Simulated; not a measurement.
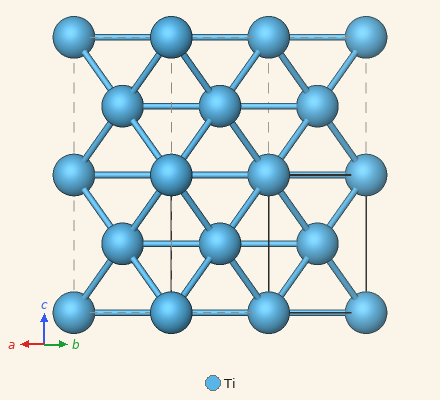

The structure, seen along [110]; the drawing may span several cells.

Given this structure, the geometry relaxed with the program, DFT, PBE, plane waves (420 eV) with PAW, scalar-relativistic; the starting structure was generated, so it need not be a known form of this composition, written in its standard cell:

```cif
data_structure
_symmetry_space_group_name_H-M 'Fm-3m'
_symmetry_Int_Tables_number 225
_cell_length_a 4.1118
_cell_length_b 4.1118
_cell_length_c 4.1118
_cell_angle_alpha 90.000
_cell_angle_beta 90.000
_cell_angle_gamma 90.000
_cell_volume 69.52
loop_
_atom_site_label
_atom_site_type_symbol
_atom_site_symmetry_multiplicity
_atom_site_Wyckoff_symbol
_atom_site_fract_x
_atom_site_fract_y
_atom_site_fract_z
_atom_site_occupancy
Ti1 Ti 4 a 0.00000 0.00000 0.00000 1
```

Predict the [110] zone-axis pattern (100 kV, kinematic, B = 0.5 Å²).

The spots form a centred rectangular net with both shortest vectors at d = 2.37 Å, 70.5° apart. They are -1 1 -1 and -1 1 1. The pattern has symmetry 2mm. The lattice centring (F) removes all reflections that break h + k = 2n, h + l = 2n.

Strongest reflections with d > 0.80 Å, one of each family (|F|² from tabulated Gaussian fits of the electron scattering factors, times a small damping for the curvature of the Ewald sphere):

```tsv
hkl	d (Å)	I (strongest = 100)
1 -1 1	2.374	100
0 0 2	2.056	73
2 -2 0	1.454	32
1 -1 3	1.240	21
2 -2 2	1.187	18
0 0 4	1.028	12
```

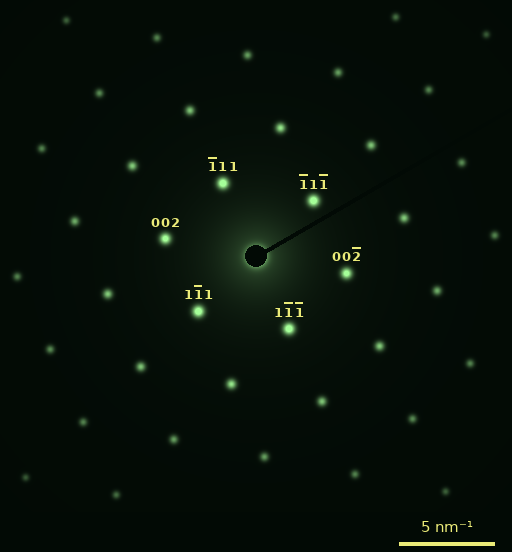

Calculated pattern, seen from the source side with [110] pointing towards the source.

Time and hardware: a run of the PBE relaxation behind this took 4 s of wall time on 2 threads of Arm Neoverse V2, with a peak memory of 0.28 GiB. Command: `dft run input.yaml --threads 2 --pin off --max-ram 6144MiB --backend cpu --events-out ev --progress --plain --runs-dir out`. The host was shared, and the program was a development build.
